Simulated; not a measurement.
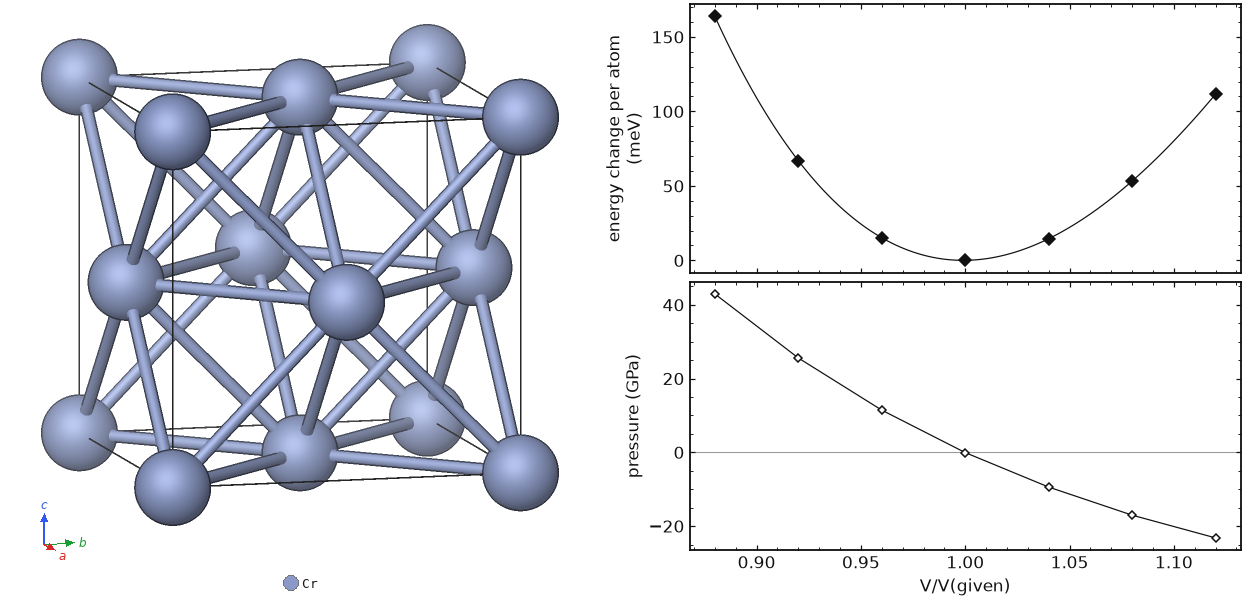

The plot gives the computed energy change per atom and pressure against V/V(given) for Cr, space group Fm-3m (No. 225). The conventional cell is drawn beside the plot.

Cell as given: a = 2.530 Å, b = 2.530 Å, c = 2.530 Å, α = 60.00°, β = 60.00°, γ = 60.00°; 1 atom.

How it was computed, with an electronic-structure code: plane-wave DFT, scalar-relativistic PAW made under PBE with cores redone for the functional, no dispersion; the given relaxed cell is scaled uniformly, energy at zero smearing counts from the unscaled cell, pressure at the given Fermi-Dirac smearing is positive in compression. Level: PBEsol, spin-polarised. The state reached is without moments.

```json
{"setting": "wave cutoff", "value": "420 eV"}
{"setting": "smearing width", "value": "0.05 eV"}
{"setting": "k mesh", "value": "17×17×17"}
```

V(given) is 11.46 Å³/atom.

Tabulate the plotted points.

| V/V(given) | energy change per atom (meV) | pressure (GPa) |
| --- | --- | --- |
| 0.88 | 164 | 42.93 |
| 0.92 | 67 | 25.57 |
| 0.96 | 15 | 11.43 |
| 1.00 | 0 | −0.08 |
| 1.04 | 15 | −9.43 |
| 1.08 | 53 | −17.04 |
| 1.12 | 112 | −23.21 |

Note: search for a lower magnetic state is off.

Timing: 7 timed runs behind this (PBEsol equation of state) took 2 to 2.9 s of wall time each (median 2.4 s), on 2 threads of Arm Neoverse V2. Launch command: `dft run input.yaml --threads 2 --pin off --max-ram 5120MiB --backend cpu --events-out ev --progress --plain --runs-dir out`. The hosts were shared, so the times are rough. The program was a development build.
